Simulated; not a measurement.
InGa3P4

Input file:

```
crystal:
  lattice:
    - [-2.7834816796, 2.7834816796, 5.5557041547]
    - [2.7834816796, -2.7834816796, 5.5557041547]
    - [2.7834816796, 2.7834816796, -5.5557041547]
  atoms:
    - { symbol: Ga, position: [0.75, 0.25, 0.5] }
    - { symbol: P, position: [0.133149374, 0.6064081504, 0.0] }
    - { symbol: Ga, position: [0.5, 0.5, 0.0] }
    - { symbol: P, position: [0.866850626, 0.866850626, 0.4732587765] }
    - { symbol: Ga, position: [0.25, 0.75, 0.5] }
    - { symbol: P, position: [0.6064081504, 0.133149374, 0.0] }
    - { symbol: In, position: [0.0, 0.0, 0.0] }
    - { symbol: P, position: [0.3935918496, 0.3935918496, 0.5267412235] }
kpoints:
  mp_grid: { grid: [6, 6, 6] }
  band_path:
    path:
      - [0.0, 0.0, 0.0]
      - [0.0, 0.0, 0.5]
      - [0.25, 0.25, 0.25]
      - [0.0, 0.5, 0.0]
      - [0.5, 0.5, -0.5]
      - [0.312753582, 0.687246418, -0.312753582]
      - [-0.312753582, 0.312753582, 0.312753582]
      - [-0.125507164, 0.125507164, 0.5]
      - [0.5, 0.5, -0.125507164]
    npoints: 1
hamiltonian:
  xc: pbe
scf:
  occupations: { method: fixed }
  n_extra_bands: 12
magnetization:
  noncollinear: true
  spin_orbit: true
output:
  forces: true
  stress: true
  eigenvalues: true
  write_density: true
  write_potential: true
  elf: true
  volumetric_format: npy
```

Run with:

```sh
dft run input.yaml --threads 4 --pin off --max-ram 6451MiB --backend cpu --events-out ev --progress --plain --runs-dir out
```

Below, planes, directions and counts refer to the conventional cell (a = 5.57 Å, b = 5.57 Å, c = 11.11 Å, α = 90.00°, β = 90.00°, γ = 90.00°).

Space group I-42m; started from the ordered alloy on zincblende lattice prototype, which need not be the ambient phase; computed pressure about 2 GPa in this cell.

The calculation used DFT, PBE with spin-orbit coupling, plane waves, PAW.

The density is the valence pseudo-density of a PAW calculation; it isn't the true density close to the nuclei.

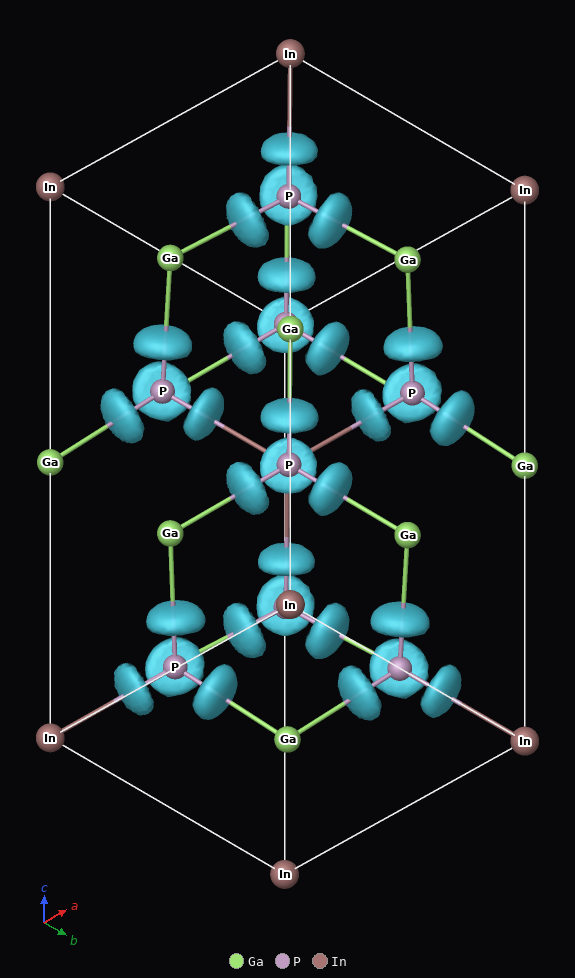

Figure 1. Isosurface of the ELF at 0.85 (cyan), seen at an oblique angle. Core shells and regions of very low density are left out. Sticks mark near contacts.

Q: What do the ELF domains correspond to?

A: At this value the surface marks out 24 lobes of the valence shell of P pointing towards Ga (polar bonds) and eight lobes of the valence shell of P pointing towards In (polar bonds), counted in one cell of 16 atoms. Any copies at cell faces, edges or corners count once. Along the contacts the grid gives the following. Ga–P (2.36 Å): the ELF peaks at about 0.90 in the valence shell of P, 0.8 Å from its nucleus, and is about 0.75 at the midpoint. In–P (2.53 Å): the ELF peaks at about 0.90 in the valence shell of P, 0.9 Å from its nucleus, and is about 0.55 at the midpoint.

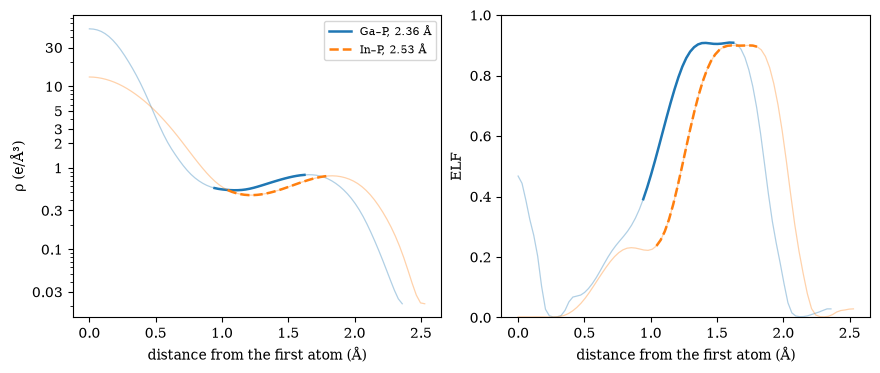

Figure 2. Valence pseudo-density and ELF along straight lines between neighbouring atoms. Thin, pale parts lie inside the atomic spheres.

Q: Compare the contacts.

A: Ga–P (2.36 Å): ρ at the midpoint is about 0.54 e/Å³; the ELF peaks at about 0.90 in the valence shell of P, 0.8 Å from its nucleus, and is about 0.75 at the midpoint.
In–P (2.53 Å): the density is about 0.47 e/Å³ at the midpoint; the ELF peaks at about 0.90 in the valence shell of P, 0.9 Å from its nucleus, and is about 0.55 at the midpoint.

Q: Does the calculation give a band gap?

A: It is gapped, with a Kohn–Sham gap of 1.3 eV on the k-point mesh (the band edges may lie off the mesh, which would make the gap smaller).

Cost: the run behind this (8 atoms in its input) took 20 s (wall time) on 4 threads of AMD EPYC 9R45 (Zen 5), with a peak memory of 2 GiB. The host was shared with other jobs. The program was a development build.
